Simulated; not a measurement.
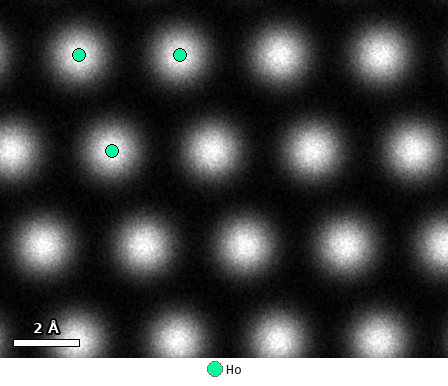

Z-contrast image of Ho (I4/mmm, No. 139) along [111]. Simulated incoherent Z contrast: every atom adds Z^1.7 spread by a probe of 1.30 Å full width; channelling and multiple scattering are left out. The probe carries 25 % of its weight in a tail 2.5 times as wide. Shot noise was added. Model: a calculation's starting geometry; the starting structure was generated, so it need not be a known form of this composition.

Coloured dots in one corner mark the columns of the model.

**What can be read from this image?**

The columns repeat on a centred rectangular net of 3.65 × 5.13 Å (plane group c2mm). All columns are alike (Ho). The shortest distance between visible columns is 3.15 Å in projection. Along the beam the structure repeats every 3.66 Å (by the cell; the image doesn't show it).

The run behind this (2 atoms in its input, 2 SCF iterations) was stopped at its time limit after 3 min of wall time on 2 threads of Arm Neoverse V2. The host was shared, and the program was a development build.
